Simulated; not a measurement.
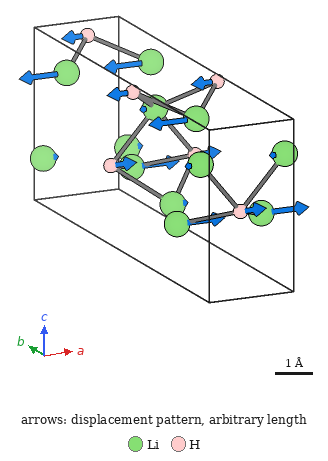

The lowest optical mode of solid Li2H (a generated structure), space group Cmc2₁ (No. 36), at the zone centre. The blue arrows give the relative displacements of the atoms. The picture is a ball-and-stick view of the conventional cell (2 times the calculation's cell), seen from a free direction. Lengths and directions refer to the drawn axes.

These are results of DFT PBE, scalar-relativistic, plane waves, PAW, not measurements. Settings: plane-wave cutoff 420 eV; k-point mesh 16 × 16 × 8; occupations fermi dirac; smearing width 0.15 eV; no spin polarisation.

The frequencies depend somewhat on the k-mesh and the smearing.

Question: Is the structure stable against all modes at this point?

Answer: Yes: this softest mode has a real frequency, and so have all others here. That speaks for this wave vector alone: the rest of the zone isn't judged here. This is the A₂ mode at 134 cm⁻¹, the lowest optical level, Raman-active by symmetry. All motion is along a; atoms of one kind move against one another, with no net shift of any sublattice; the kinetic energy is shared as Li 96 %, H 4 %.

The PBE phonon run behind this took 6.6 min of wall time on one thread of Intel Xeon 6975P-C (Granite Rapids), with a peak memory of 1.5 GiB. Command: `dft run input.yaml --threads 1 --pin off --max-ram 2048MiB --backend cpu --events-out ev --progress --plain --runs-dir out`. The host was shared, and the program was a development build.
